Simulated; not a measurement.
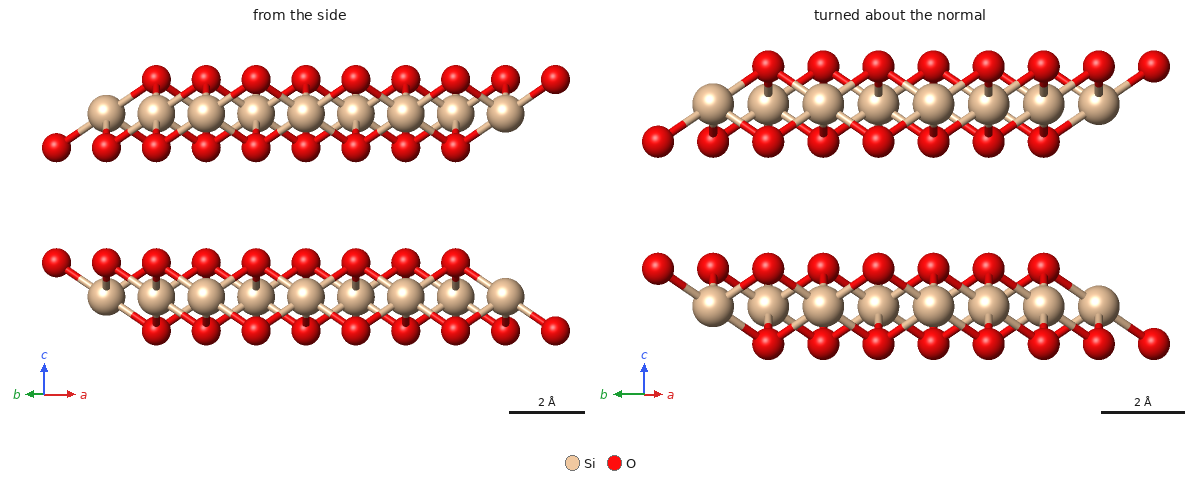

A ball-and-stick picture of a periodic slab, seen from the side and turned about the normal. The surface normal points up in side views; the vacuum is left out. 4×3 cells are drawn in the plane, with atoms at the edges repeated.

The cell holds 2 Si, 4 O.

With which atoms do the two faces end?

The top face ends in O, the bottom face in O. The two faces are alike.

What is the thickness of the slab?

About 7 Å from the lowest to the highest atom.

Count the planes and say what each contains, starting at the top.

Six planes: O / Si / O / O / Si / O.

How is it built?

Si bonds to six O in a distorted octahedral arrangement at about 1.8 Å. Around each O lie three Si in a trigonal pyramidal arrangement at about 1.8 Å. The contacts within bonding distance build SiO2 layers parallel to the surface.

The structure comes from a structure type filled with these elements by a generator (whether the compound takes this form wasn't checked). The geometry was optimised with DFT PBE+D3(BJ), scalar-relativistic, plane waves, PAW.

Time and hardware: the PBE+D3(BJ) cell relaxation behind this (6 atoms in its input) took 46 s of wall time on one thread of Intel Xeon 6975P-C (Granite Rapids), with a peak memory of 0.57 GiB. The host was shared, and the program was a development build.
